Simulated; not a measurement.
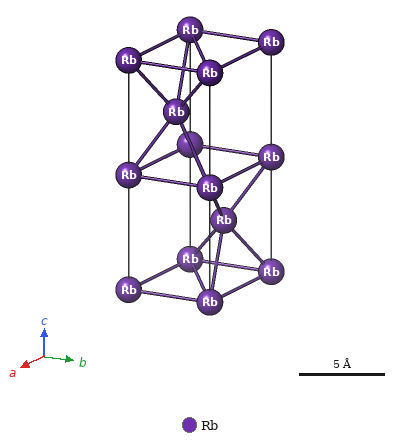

Figure 1. The structure as given in the input (ball-and-stick view of the cell of the calculation, seen at an oblique angle). Near neighbours in the crystal (not all of them lie inside the picture): Rb has 12 Rb at 4.93 to 5.02 Å.

## Run report: Rb, band-structure calculation

- system: Rb (P6₃/mmc, 4 atoms in the cell)
- method: DFT, PBE, all-electron LAPW, scalar-relativistic, no spin polarisation

It belongs to a series of runs on one base structure; here: volume scaled by 0.95, LAPW.

The program's output:
```
Rb: projections on atomic orbitals take those of the free atom 1s2 2s2 2p6 3s2 3p6 3d10 4s2 4p6 5s1, of charge +0.00 (hamiltonian.pseudopotentials.projection_atoms)
LAPW: plane waves up to 3.605 Å⁻¹, error target 1.0e-3 eV per atom; small_component_spin mean_spin; Rb in spheres of 2.464 Å, 9 of its electrons in bands, Dirac shells [] (how accurate: hamiltonian.pseudopotentials.lapw.basis_error, Limitations)
Engine: dft, aarch64-unknown-linux-gnu
Pseudopotentials: kind: all_electron
Pseudopotential: Rb, LAPW, valence charge 9, lapw/all_electron/scalar/gaussian/Rb, Koelling and Harmon's equation, gaussian nucleus
Functional definition: PBE
  parameter kappa = 0.804
  parameter beta = 0.06672455060314922
  exchange = pbe_x(kappa = kappa, mu = beta*pi^2/3)
  correlation = pbe_c(beta = beta)
Crystal: 4 atoms, lattice volume = 347.743 Å³
Basis set: ecut = 49.51634710569231 eV, 265 PW (Γ), exchange–correlation at level 2
Bands: 22, of which v1, the nominal top of the filled ones, is band 18 counted from 1 (17 counted from 0)
Symmetry: 24 space group operations
Space group: P63/mmc (ITA 194), of the structure as read, at distance tolerance 7.0e-5 Å
k-points: 21 of 144
Non-local potential: Rb, projectors of the file, none
Initial density: superposition of atomic densities (chi_scale 0.1, normalization cell)
Initial wavefunctions: plane waves of lowest kinetic energy (no species holds an atomic orbital)
Functional: x = pbe(κ = 0.804, μ = 0.2195149727645171), c = pbe(β = 0.06672455060314922)
iter 1 solved again at ethr=2.64e-5 eV; its pass at ethr=1.00e-1 eV (dr2=9.49e-3 eV) is discarded
SCF iter   1: F=—  HF=-324490.439967 eV  |F-HF|=—  |Δ(HF+E_count)|=         —  Δρ=1.02e-3  dr2=8.31e-3  ethr=2.64e-5  ⟨swp⟩=7.7  Hψ=4139  notcnv=0
preconditioner: auto → Kerker (q_TF=auto, 1.870 Å⁻¹)  [metal: Δε(μ)=0.063 eV  Ē_g=1.675 eV  σ=0.050 eV  W_gap=0.30  n_scr=50 (ndim 8)  ℏωp=4.0 eV  f_vac=0.000  D(μ)=3.68/eV (n_scr^D=6)]
SCF iter   2: F=—  HF=-324490.440694 eV  |F-HF|=—  |Δ(HF+E_count)|=   7.28e-4  Δρ=7.26e-4  dr2=4.74e-3  ethr=2.31e-5  ⟨swp⟩=2.0  Hψ=1532  notcnv=0
SCF iter   3: F=—  HF=-324490.443854 eV  |F-HF|=—  |Δ(HF+E_count)|=   3.16e-3  Δρ=3.76e-4  dr2=1.56e-3  ethr=1.32e-5  ⟨swp⟩=2.9  Hψ=1582  notcnv=0
SCF iter   4: F=—  HF=-324490.444465 eV  |F-HF|=—  |Δ(HF+E_count)|=   6.11e-4  Δρ=1.98e-4  dr2=4.85e-4  ethr=4.32e-6  ⟨swp⟩=2.0  Hψ=1533  notcnv=0
SCF iter   5: F=—  HF=-324490.444716 eV  |F-HF|=—  |Δ(HF+E_count)|=   2.51e-4  Δρ=6.79e-5  dr2=5.89e-5  ethr=1.35e-6  ⟨swp⟩=2.9  Hψ=1594  notcnv=0
iter 6 solved again at ethr=9.72e-9 eV; its pass at ethr=1.64e-7 eV (dr2=3.50e-6 eV) is discarded
SCF iter   6: F=—  HF=-324490.444722 eV  |F-HF|=—  |Δ(HF+E_count)|=   5.76e-6  Δρ=2.26e-5  dr2=3.49e-6  ethr=9.72e-9  ⟨swp⟩=2.4  Hψ=2570  notcnv=0
SCF iter   7: F=—  HF=-324490.444725 eV  |F-HF|=—  |Δ(HF+E_count)|=   3.09e-6  Δρ=5.12e-6  dr2=2.66e-7  ethr=9.69e-9  ⟨swp⟩=2.9  Hψ=1594  notcnv=0
SCF iter   8: F=-324490.444725 eV  HF=-324490.444725 eV  |F-HF|=1.29e-8  |Δ(HF+E_count)|=   1.91e-7  Δρ=1.91e-6  dr2=4.07e-8  ethr=7.38e-10  ⟨swp⟩=2.9  Hψ=1594  notcnv=0
SCF 1 converged in 8 iterations: F = -324490.444725 eV  dr2 = 4.07e-8
NSCF: frozen V_eff on 65 k-points
SCF converged after 8 iterations
Free energy (F): -324490.444725 eV
Harris-Foulkes:  -324490.444725 eV  (|F-HF|=1.29e-8)
Internal energy: -324490.414160 eV  (E = F + TS)
E sigma→0 (E₀):  -324490.429443 eV
Entropy (-TS):   -0.030566 eV (-7.641 meV/atom)
Fermi energy:    2.749837 eV
--- Per-component energies (eV) ---
  E_band       = -445.504266
  E_kinetic    = 333614.691316
  E_xc         = -10974.398518
  E_electrostatic = -647130.706958  (all electrons and nuclei)
  E_smearing   = -0.030566  (= −TS)
  E_closure    = 0.000000  (closes the sum)
  E_atoms      = -324486.799071  (free atoms, spherical and without spin; not in F)
  Σ components = -324490.444725   (vs F -324490.444725, Δ=0.00e0)
  Basis errors (estimates in eV, not in F): energy 2.5e-4 per atom: plane waves 2.4e-4 (1.2e-4 summed), levels above the bands 4.3e-14, relativity 4.5e-8, radial functions 9.5e-6, core shells 4.7e-7; eigenvalues (radial functions only) 1.0e-6; not estimated: angular momenta, meshes, grids; target (lapw.basis_error) 1.0e-3; muffin-tin radii Rb 2.464 Å
--- Forces (eV/Å), atoms counted from 1 ---
  atom   1  Rb     0.00000000    -0.00000000    -0.00000000
  atom   2  Rb     0.00000000    -0.00000000     0.00000000
  atom   3  Rb     0.00000000    -0.00000000     0.00000000
  atom   4  Rb    -0.00000000     0.00000000     0.00000000
  max |Σ_I F_I| component: 1.81e-20 eV/Å
--- Stress (GPa, compression-positive) ---
        0.162022       0.000000       0.000000
        0.000000       0.162022       0.000000
        0.000000       0.000000       0.165635
  P = ⅓ Tr σ = 0.1632 GPa (1.632 kbar)
--- Band table (eV; the first three rows and the last of 21) ---
  k-point 0: bands = ["-26.1115", "-26.1093", "-26.1082", "-26.1060", "-10.2666", "-10.2092", "-10.2073", "-10.1689", "-10.1689", "-10.1604", "-10.1604", "-10.1599", "-10.1599", "-10.1513", "-10.1513", "-10.1482", "0.7281", "1.4510", "1.4517", "2.9561", "3.5326", "5.1812"]
  k-point 1: bands = ["-26.1113", "-26.1100", "-26.1076", "-26.1062", "-10.2622", "-10.2308", "-10.1854", "-10.1683", "-10.1683", "-10.1635", "-10.1635", "-10.1568", "-10.1568", "-10.1528", "-10.1520", "-10.1520", "0.7756", "1.1445", "1.8238", "2.6769", "3.8152", "4.7287"]
  k-point 2: bands = ["-26.1108", "-26.1108", "-26.1068", "-26.1068", "-10.2496", "-10.2496", "-10.1663", "-10.1663", "-10.1663", "-10.1663", "-10.1659", "-10.1659", "-10.1539", "-10.1539", "-10.1539", "-10.1539", "0.9162", "0.9162", "2.2436", "2.2436", "4.2649", "4.2649"]
  k-point 20: bands = ["-26.1062", "-26.1062", "-26.1051", "-26.1051", "-10.2363", "-10.2363", "-10.2310", "-10.2310", "-10.2136", "-10.2136", "-10.2102", "-10.2102", "-10.1779", "-10.1779", "-10.1772", "-10.1772", "3.5789", "3.5789", "3.5968", "3.5968", "3.6173", "3.6173"]
--- Löwdin populations: 4 sites ---
  site symbol       q [e]
     0     Rb     36.9691
     1     Rb     36.9691
     2     Rb     36.9648
     3     Rb     36.9648
  spilling = 0.000892 (of n_electrons = 148.000000)
```

File dos.tsv:
```
# E-E_F[eV]	g_bin_mean(E)[states/eV]	N(E)
# format = dft-dos/2
# fermi_ev = 2.749837
# fermi_mp_grid = 6 6 4
# fermi_mp_shift = 0 0 0
# tetrahedron_fermi_ev = 2.739439
# g_bin_mean(E): the states in a bin one row spacing wide, centred on E, divided by that spacing. States that the method places at a single energy (under output.dos.method: tetrahedron, those of a tetrahedron whose four corners have one energy) are counted whole in the row whose bin holds that energy (on the edge of two bins, in the lower row). The sum of g_bin_mean over a run of rows, times the row spacing, is the number of states from half a spacing under the first of them to half a spacing over the last (a plain sum, not the trapezoid rule).
-14.000000	0.000000e0	8.000000e0
-13.800000	0.000000e0	8.000000e0
-13.600000	0.000000e0	8.000000e0
-13.400000	0.000000e0	8.000000e0
-13.200000	0.000000e0	8.000000e0
-13.000000	1.199793e2	8.473862e0
-12.800000	2.072012e-2	3.200000e1
-12.600000	0.000000e0	3.200000e1
-12.400000	0.000000e0	3.200000e1
-12.200000	0.000000e0	3.200000e1
-12.000000	0.000000e0	3.200000e1
-11.800000	0.000000e0	3.200000e1
-11.600000	0.000000e0	3.200000e1
-11.400000	0.000000e0	3.200000e1
-11.200000	0.000000e0	3.200000e1
-11.000000	0.000000e0	3.200000e1
-10.800000	0.000000e0	3.200000e1
-10.600000	0.000000e0	3.200000e1
-10.400000	0.000000e0	3.200000e1
-10.200000	0.000000e0	3.200000e1
-10.000000	0.000000e0	3.200000e1
-9.800000	0.000000e0	3.200000e1
-9.600000	0.000000e0	3.200000e1
-9.400000	0.000000e0	3.200000e1
-9.200000	0.000000e0	3.200000e1
-9.000000	0.000000e0	3.200000e1
-8.800000	0.000000e0	3.200000e1
-8.600000	0.000000e0	3.200000e1
-8.400000	0.000000e0	3.200000e1
-8.200000	0.000000e0	3.200000e1
-8.000000	0.000000e0	3.200000e1
-7.800000	0.000000e0	3.200000e1
-7.600000	0.000000e0	3.200000e1
-7.400000	0.000000e0	3.200000e1
-7.200000	0.000000e0	3.200000e1
-7.000000	0.000000e0	3.200000e1
-6.800000	0.000000e0	3.200000e1
-6.600000	0.000000e0	3.200000e1
-6.400000	0.000000e0	3.200000e1
-6.200000	0.000000e0	3.200000e1
-6.000000	0.000000e0	3.200000e1
-5.800000	0.000000e0	3.200000e1
-5.600000	0.000000e0	3.200000e1
-5.400000	0.000000e0	3.200000e1
-5.200000	0.000000e0	3.200000e1
-5.000000	0.000000e0	3.200000e1
-4.800000	0.000000e0	3.200000e1
-4.600000	0.000000e0	3.200000e1
-4.400000	0.000000e0	3.200000e1
-4.200000	0.000000e0	3.200000e1
-4.000000	0.000000e0	3.200000e1
-3.800000	0.000000e0	3.200000e1
-3.600000	0.000000e0	3.200000e1
-3.400000	0.000000e0	3.200000e1
-3.200000	0.000000e0	3.200000e1
-3.000000	0.000000e0	3.200000e1
-2.800000	0.000000e0	3.200000e1
-2.600000	0.000000e0	3.200000e1
-2.400000	0.000000e0	3.200000e1
-2.200000	0.000000e0	3.200000e1
-2.000000	5.811735e-2	3.200008e1
-1.800000	6.483761e-1	3.205623e1
-1.600000	1.012230e0	3.223559e1
-1.400000	1.323990e0	3.246833e1
-1.200000	1.661083e0	3.276658e1
-1.000000	1.919338e0	3.312684e1
-0.800000	2.185661e0	3.353597e1
-0.600000	2.499412e0	3.400297e1
-0.400000	2.873933e0	3.453904e1
-0.200000	3.876850e0	3.518723e1
0.000000	4.242908e0	3.604435e1
0.200000	3.843981e0	3.685786e1
0.400000	4.117771e0	3.763215e1
0.600000	3.975792e0	3.845127e1
0.800000	4.019711e0	3.922773e1
1.000000	6.214609e0	4.014898e1
1.200000	7.126322e0	4.171790e1
1.400000	3.303096e0	4.269815e1
1.600000	2.236423e0	4.322888e1
1.800000	1.421803e0	4.358610e1
2.000000	8.821458e-1	4.381501e1
2.200000	4.635056e-1	4.394348e1
2.400000	9.294242e-2	4.399968e1
2.600000	0.000000e0	4.400000e1
2.800000	0.000000e0	4.400000e1
3.000000	0.000000e0	4.400000e1
3.200000	0.000000e0	4.400000e1
3.400000	0.000000e0	4.400000e1
3.600000	0.000000e0	4.400000e1
3.800000	0.000000e0	4.400000e1
4.000000	0.000000e0	4.400000e1
4.200000	0.000000e0	4.400000e1
4.400000	0.000000e0	4.400000e1
4.600000	0.000000e0	4.400000e1
4.800000	0.000000e0	4.400000e1
5.000000	0.000000e0	4.400000e1
5.200000	0.000000e0	4.400000e1
5.400000	0.000000e0	4.400000e1
5.600000	0.000000e0	4.400000e1
5.800000	0.000000e0	4.400000e1
6.000000	0.000000e0	4.400000e1
6.200000	0.000000e0	4.400000e1
6.400000	0.000000e0	4.400000e1
6.600000	0.000000e0	4.400000e1
6.800000	0.000000e0	4.400000e1
7.000000	0.000000e0	4.400000e1
7.200000	0.000000e0	4.400000e1
7.400000	0.000000e0	4.400000e1
7.600000	0.000000e0	4.400000e1
7.800000	0.000000e0	4.400000e1
8.000000	0.000000e0	4.400000e1
```

File populations.tsv:
```
# site	symbol	l	j	q
# orbitals = lowdin
# n_electrons = 148.000000
# spilling = 0.000892
# projection_atom_Rb: 1s2 2s2 2p6 3s2 3p6 3d10 4s2 4p6 5s1
0	Rb	0_1S	-	2.000000
0	Rb	0_2S	-	1.999988
0	Rb	0_3S	-	1.999761
0	Rb	0_4S	-	1.993838
0	Rb	0_5S	-	0.978413
0	Rb	1_2P	-	6.000000
0	Rb	1_3P	-	5.999995
0	Rb	1_4P	-	5.997148
0	Rb	2_3D	-	9.999999
1	Rb	0_1S	-	2.000000
1	Rb	0_2S	-	1.999988
1	Rb	0_3S	-	1.999761
1	Rb	0_4S	-	1.993838
1	Rb	0_5S	-	0.978413
1	Rb	1_2P	-	6.000000
1	Rb	1_3P	-	5.999995
1	Rb	1_4P	-	5.997148
1	Rb	2_3D	-	9.999999
2	Rb	0_1S	-	2.000000
2	Rb	0_2S	-	1.999988
2	Rb	0_3S	-	1.999761
2	Rb	0_4S	-	1.993832
2	Rb	0_5S	-	0.974104
2	Rb	1_2P	-	6.000000
2	Rb	1_3P	-	5.999995
2	Rb	1_4P	-	5.997167
2	Rb	2_3D	-	9.999999
3	Rb	0_1S	-	2.000000
3	Rb	0_2S	-	1.999988
3	Rb	0_3S	-	1.999761
3	Rb	0_4S	-	1.993832
3	Rb	0_5S	-	0.974104
3	Rb	1_2P	-	6.000000
3	Rb	1_3P	-	5.999995
3	Rb	1_4P	-	5.997167
3	Rb	2_3D	-	9.999999
```

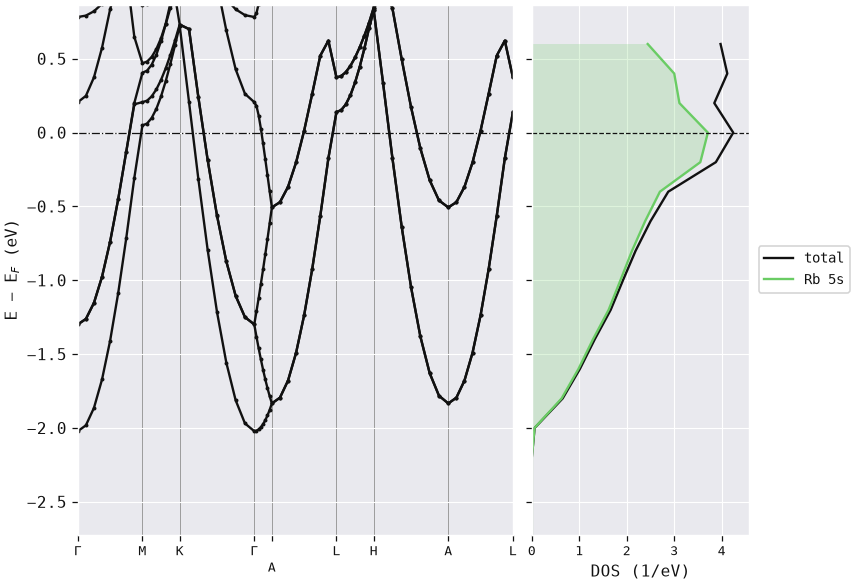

Figure 2. Band structure along Γ–M–K–Γ–A–L–H–A–L and density of states (projected on atomic shells), with energies from the Fermi level. Bands cross the Fermi level: a metal at this level of theory.

The run was set up as follows.

Input:
```yaml
crystal:
  lattice:
    - [5.0181865701, 0.0, 0.0]
    - [-2.509093285, 4.3458770506, 0.0]
    - [0.0, 0.0, 15.9453509646]
  atoms:
    - { symbol: Rb, position: [0.0, 0.0, 0.0] }
    - { symbol: Rb, position: [0.0, 0.0, 0.5] }
    - { symbol: Rb, position: [0.3333333333, 0.6666666667, 0.25] }
    - { symbol: Rb, position: [0.6666666667, 0.3333333333, 0.75] }
kpoints:
  mp_grid: { grid: [6, 6, 4] }
  band_path:
    path:
      - [0.0, 0.0, 0.0]
      - [0.5, 0.0, 0.0]
      - [0.3333333333, 0.3333333333, 0.0]
      - [0.0, 0.0, 0.0]
      - [0.0, 0.0, 0.5]
      - [0.5, 0.0, 0.5]
      - [0.3333333333, 0.3333333333, 0.5]
      - [0.0, 0.0, 0.5]
      - [0.5, 0.0, 0.5]
    npoints: 8
scf:
  occupations: { method: fermi_dirac, width: 0.05 }
hamiltonian:
  xc: pbe
  pseudopotentials: { kind: all_electron, lapw: { basis_error: 0.001 } }
output:
  forces: true
  stress: true
  eigenvalues: true
  populations: true
  dos: { projected: true, de: 0.2, e_range: [-14, 8] }
```

Launch command:
```bash
dft run input.yaml --threads 1 --pin off --max-ram 3072MiB --backend cpu --events-out ev --progress --plain --runs-dir out
```

Results in brief:

```csv
quantity,value
outcome,converged
space group (tolerance 0.01 Å),P6₃/mmc (194)
electrons in bands (core shells apart),36
free energy,−324490.4447 eV
Fermi energy,2.750 eV
pressure,0.16 GPa
electronic character,metal
largest force (length of the vector),under 0.001 eV/Å
hardware,"1 thread of Arm Neoverse V2, 24 GiB of memory available, shared host"
wall time,8.5 s
peak memory,0.25 GiB
```
